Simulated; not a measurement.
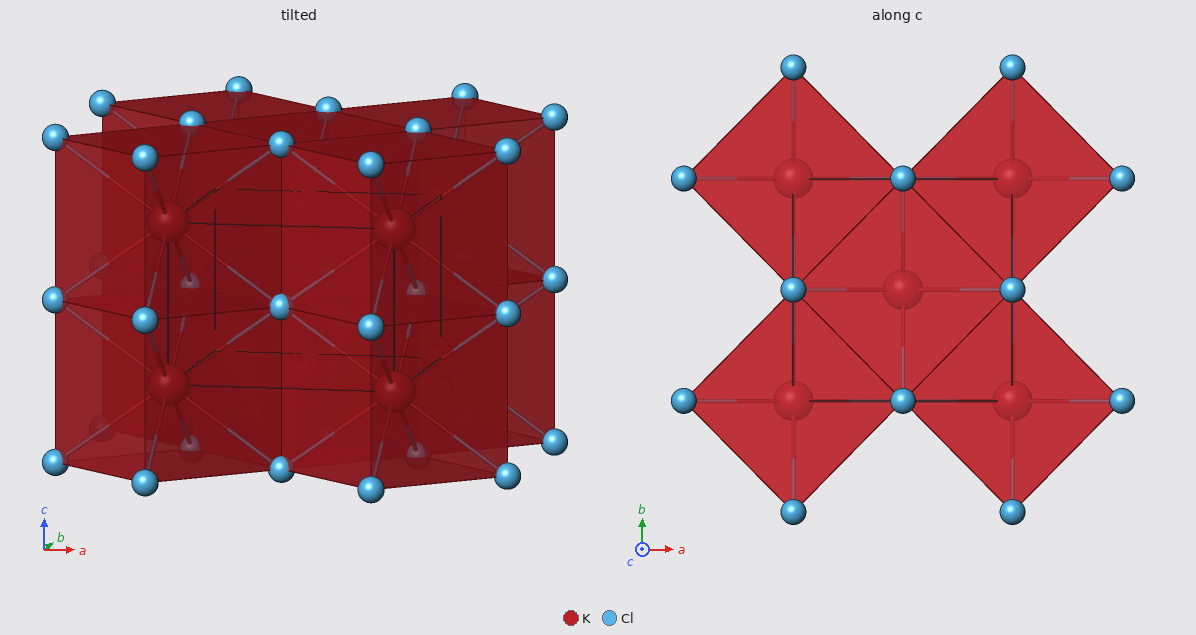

This polyhedral model is shown slightly off an axis and along the c axis. The conventional unit cell is drawn as a box. Some neighbours outside the box are added.

KCl, space group Cmmm (No. 65), a = 5.295 Å, b = 5.371 Å, c = 3.771 Å, α = 90.00°, β = 90.00°, γ = 90.00°. Its origin is a structure type filled with these elements by a generator (whether the compound takes this form wasn't checked). The cell was then strained or its atoms displaced on purpose. A calculation with the program used it as input.

This one geometry was computed with an electronic-structure code (DFT, plane waves, PAW) at three levels of theory: HSE06, r2SCAN and PBE. It was relaxed with r2SCAN and then strained.

**How does the band gap change with the level of theory?**

PBE: a gap of 5.03 eV, indirect; r2SCAN: a gap of 5.80 eV, indirect; HSE06: a gap of 6.37 eV, indirect.

**Collect the results in a table.**

| level | cutoff (eV) | k-mesh of the run's cell | gap (eV) | pressure (GPa) |
| --- | --- | --- | --- | --- |
| HSE06 | 420 | 6×6×6 | 6.37 | 0.6 |
| r2SCAN | 500 | 8×8×8 | 5.80 | 0.0 |
| PBE | 420 | 8×8×8 | 5.03 | 1.1 |

Gaps are taken on the k-mesh, the band path or extra points of each run.

Wall times with 2 atoms in the input: PBE single point, 1.2 s; r2SCAN single point, 3.2 s; HSE06 single point, 24 s. They ran on 4 threads of Arm Neoverse V2. Each time covers all that its run computed. The hosts were shared with other jobs. The program was a development build.
